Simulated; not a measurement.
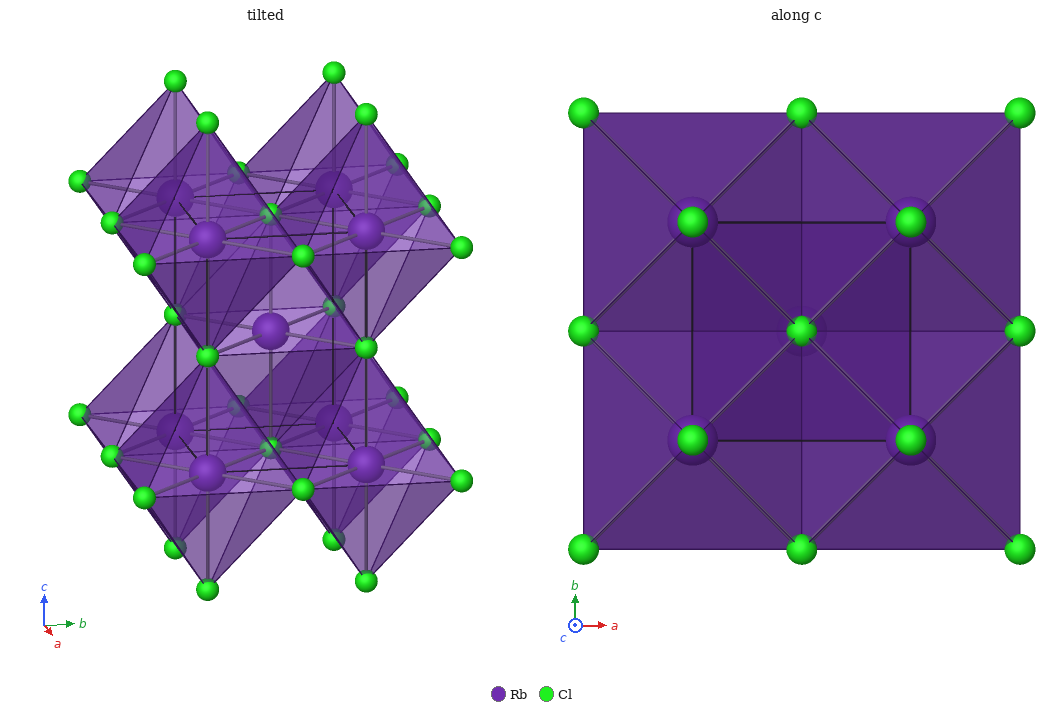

Polyhedral drawing of the structure, looking slightly off an axis and along the c axis. The outline marks the conventional unit cell. A few atoms beyond the faces are included.

RbCl, space group I4/mmm (No. 139), a = 4.427 Å, b = 4.427 Å, c = 6.612 Å, α = 90.00°, β = 90.00°, γ = 90.00°. It derives from a structure type filled with these elements by a generator (whether the compound takes this form wasn't checked). The cell was then strained or its atoms displaced on purpose. A calculation with the program used it as input.

This one geometry was computed with an electronic-structure code (DFT, plane waves, PAW) at three levels of theory: PBE, r2SCAN and HSE06. It was relaxed with r2SCAN and then strained.

How does the band gap change with the level of theory?

Answer. PBE: a gap of 5.27 eV, direct; r2SCAN: a gap of 5.87 eV, direct; HSE06: a gap of 6.58 eV, direct.

Collect the results in a table.

Answer.
| level | cutoff (eV) | k-mesh of the run's cell | gap (eV) | pressure (GPa) |
| --- | --- | --- | --- | --- |
| PBE | 420 | 6×6×6 | 5.27 | 3.3 |
| r2SCAN | 500 | 6×6×6 | 5.87 | 2.7 |
| HSE06 | 420 | 4×4×4 | 6.58 | 2.9 |

Gaps are taken on the k-mesh, the band path or extra points of each run.

Wall times with 2 atoms in the input: PBE single point, 1.5 s; r2SCAN single point, 3.5 s; HSE06 single point, 21 s. They ran on 4 threads of Arm Neoverse N1. Each time covers all that its run computed. The hosts were shared, so the times are rough. The program was a development build.
